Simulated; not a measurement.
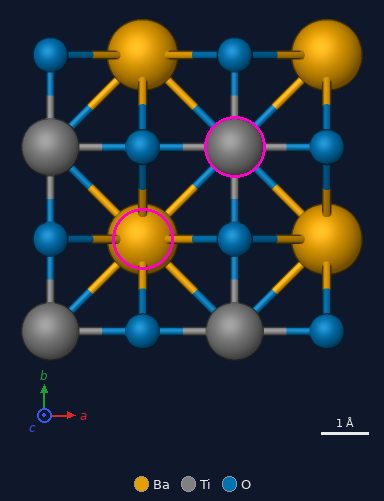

Perfect BaTiO₃. The picture is a ball-and-stick view of the atoms within 5.0 Å of one point, in a slice 4.2 Å thick across the line of sight, seen along the c axis.

Level of theory: DFT, PBEsol, PAW, plane waves. Settings: plane-wave cutoff 420 eV; k-point mesh 1 × 1 × 1; mesh shifted by (0.25, 0.25, 0.25); no spin polarisation. Fermi-Dirac smearing of 0.01 eV. A uniform background neutralises the charged cell. The axes drawn are those of the host's conventional cell.

A titanium atom is replaced by aluminium and a barium atom is taken out (a vacancy), the two sites 3.4 Å apart at the ringed places, in charge state −1. The supercell has 40 sites, and the atoms are relaxed at the host's cell.

**How do the neighbours respond?**

In the host the Ti atom has 6 O at 1.99 Å; the Al atom ends with 6 O at 1.96 to 1.97 Å. Around the empty Ba site the host had 12 O at 2.81 Å; after relaxation the nearest atoms are 12 O at 2.83 to 2.86 Å, 4 Ti at 3.25 to 3.26 Å, 1 Al at 3.40 Å. Of the host's atoms, a titanium atom moves furthest from its site, by 0.19 Å.

The relaxed defect, seen from the same direction:

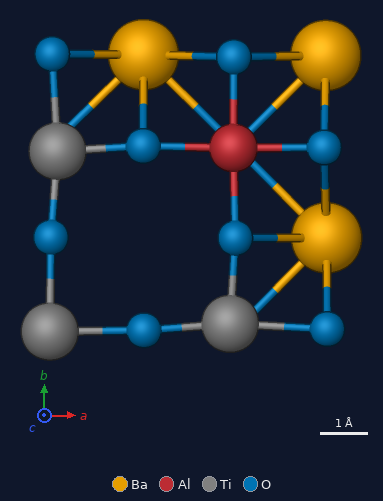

Limits of the set-up: the periodic images lie only 7.9 Å apart, so the values are limited by the cell's size; the cell is charged, on a uniform background, and energies carry no finite-size correction.

Time and hardware: the PBEsol relaxation behind this (39 atoms in its input) needed 10 s of wall time on one NVIDIA GB300 GPU, with 8 threads of Arm Neoverse V2. Command: `dft run in.yaml --threads 8 --pin off --max-ram 118750MiB --runs-dir r --events-out ev --progress --plain --backend cuda --devices 0,`. The machine was shared, and the program was a development build.
